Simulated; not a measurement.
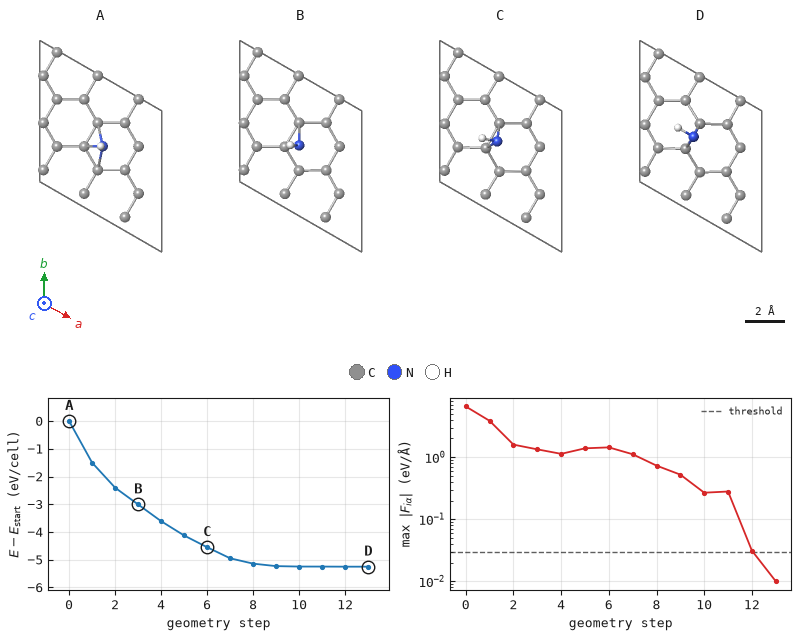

Frames of a relaxation of a slab of composition HC18N, marked on the history of the run. Style: ball-and-stick. Shown: the cell of the calculation, outlined in the plane, without the vacuum (origin shifted), along the c axis.

It is NH on graphene monolayer, set down by a guess. The run was meant to prepare an end point of a later path (molecule hop) calculation, from a guessed geometry; whether the relaxed structure still is that end point isn't judged here.

The calculation used an electronic-structure code, DFT PBE, scalar-relativistic, plane waves, PAW.

The input:
```yaml
crystal:
  lattice:
    - [7.398, 0.0, 0.0]
    - [-3.699, 6.406856, 0.0]
    - [0.0, 0.0, 12.0]
  atoms:
    - { symbol: C, position: [0.0, 0.0, 0.0833333] }
    - { symbol: C, position: [0.2222222, 0.1111111, 0.0833333] }
    - { symbol: C, position: [0.0, 0.3333333, 0.0833333] }
    - { symbol: C, position: [0.2222222, 0.4444444, 0.0833333] }
    - { symbol: C, position: [0.0, 0.6666667, 0.0833333] }
    - { symbol: C, position: [0.2222222, 0.7777778, 0.0833333] }
    - { symbol: C, position: [0.3333333, 0.0, 0.0833333] }
    - { symbol: C, position: [0.5555556, 0.1111111, 0.0833333] }
    - { symbol: C, position: [0.3333333, 0.3333333, 0.0833333] }
    - { symbol: C, position: [0.5555556, 0.4444444, 0.0833333] }
    - { symbol: C, position: [0.3333333, 0.6666667, 0.0833333] }
    - { symbol: C, position: [0.5555556, 0.7777778, 0.0833333] }
    - { symbol: C, position: [0.6666667, 0.0, 0.0833333] }
    - { symbol: C, position: [0.8888889, 0.1111111, 0.0833333] }
    - { symbol: C, position: [0.6666667, 0.3333333, 0.0833333] }
    - { symbol: C, position: [0.8888889, 0.4444444, 0.0833333] }
    - { symbol: C, position: [0.6666667, 0.6666667, 0.0833333] }
    - { symbol: C, position: [0.8888889, 0.7777778, 0.0833333] }
    - { symbol: "N", position: [0.7065344, 0.8546731, 0.18] }
    - { symbol: H, position: [0.6909292, 0.8466034, 0.2658333] }
basis:
  ecutwfc: 420.0
kpoints:
  mp_grid: { grid: [2, 2, 1] }
hamiltonian:
  xc: pbe
scf:
  occupations: { method: fermi_dirac, width: 0.05 }
  lower_state_search: "off"
relax:
  f_tol: 0.03
  max_steps: 60
  adjacent_minimum: "off"
```

Run as
```bash
dft run input.yaml --threads 1 --pin off --max-ram 3072MiB --backend cpu --events-out ev --progress --plain --runs-dir out
```

Q: What happens along the run?

A: The largest move relative to the structure's centre is that of H20, 1.55 Å at 83° to the normal (−c side). By element the largest moves are H 1.55 Å, N 0.81 Å, C 0.34 Å. The lattice vectors keep their values. Among the contacts that change: C17–N19 1.720 → 2.465 Å, C14–N19 2.051 → 2.465 Å, C13–N19 1.705 → 1.493 Å, C12–C13 1.424 → 1.519 Å. Among the angles between lasting bonds that change: C17–C12–N19 71.7° → 112.7°, C14–C13–N19 81.4° → 112.7°, C12–N19–H20 134.6° → 107.6°. After 13 geometry steps the energy has fallen by 5.252 eV per cell of the calculation. Largest force component: 6.6 eV/Å at the start, 0.01 eV/Å at the end. The run took 39 s on 1 thread of AMD EPYC 9R45 96-Core Processor (Zen 5) (shared host), peak memory 0.71 GiB. From step 0 to 3: H20 moves most (0.59 Å), energy −3.009 eV per cell of the calculation. From step 3 to 6: H20 moves most (0.56 Å), energy −1.542 eV per cell of the calculation. From step 6 to 13: H20 moves most (0.68 Å), energy −0.701 eV per cell of the calculation.

Limits of the set-up: the periodic images lie only 7.4 Å apart, so the values are limited by the cell's size.
